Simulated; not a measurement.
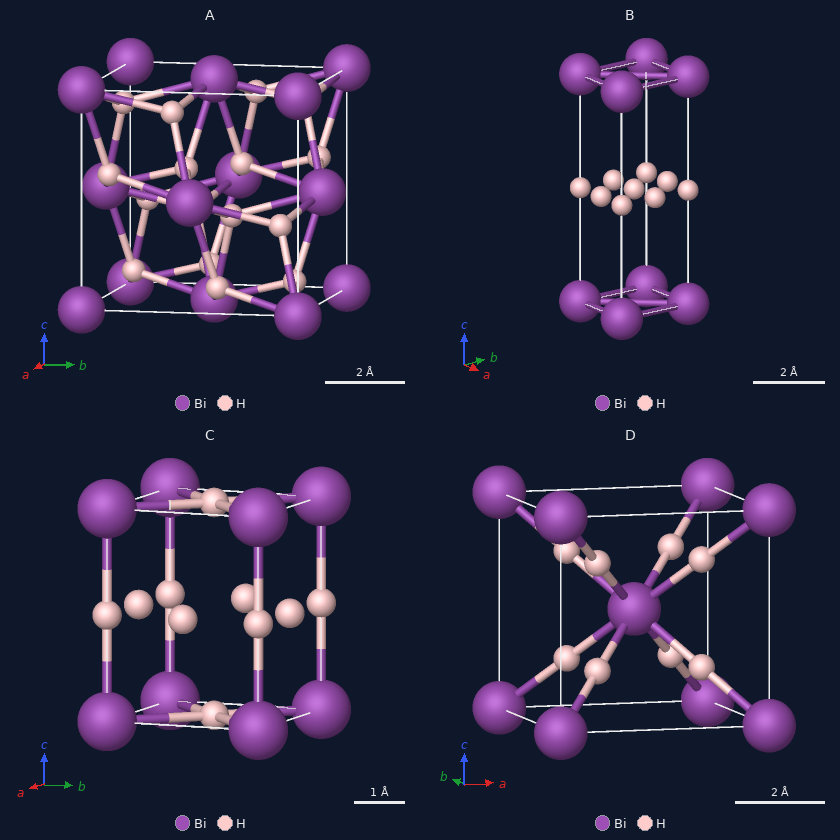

Four structures of BiH4, each relaxed to rest (conventional cells in solid outline, small ones repeated, each panel with its own scale). Method: DFT PBE, scalar-relativistic, plane waves, PAW, without spin polarisation.

### Name the structure in each panel.

A: 20 atoms a cell on a face-centred cubic lattice, F-43m; B: 5 atoms a cell on a primitive hexagonal lattice, P6/mmm; C: 5 atoms a cell on a primitive tetragonal lattice, P4/mmm; D: 10 atoms a cell on a body-centred cubic lattice, Im-3m.

### Which of these is lowest in energy, and how far above it do the others lie?

D, then A (+190 meV/atom), B (+213 meV/atom) and C (+258 meV/atom), energies at zero smearing.

### Collect the results in a table.

| panel | structure | E − E(lowest) (meV/atom) | volume (Å³/atom) | gap (eV) |
| --- | --- | --- | --- | --- |
| D | Im-3m | 0 | 11.8 | metal |
| A | F-43m | 190 | 9.0 | metal |
| B | P6/mmm | 213 | 10.9 | metal |
| C | P4/mmm | 258 | 9.7 | metal |

Some of these may be structure types tried for this composition rather than known phases, and the most stable form need not be among them. Gaps are taken on the k-mesh, the band path or extra points of each run.

Cost: 4 timed runs behind this (PBE cell relaxation; inputs of 5 atoms) took 13 to 24 s of wall time each, on one thread of Arm Neoverse V1 or Arm Neoverse V2. Launch command of the longest: `dft run input.yaml --threads 1 --pin off --max-ram 2560MiB --backend cpu --events-out ev --progress --plain --runs-dir out`. The hosts were shared with other jobs. The program was a development build.
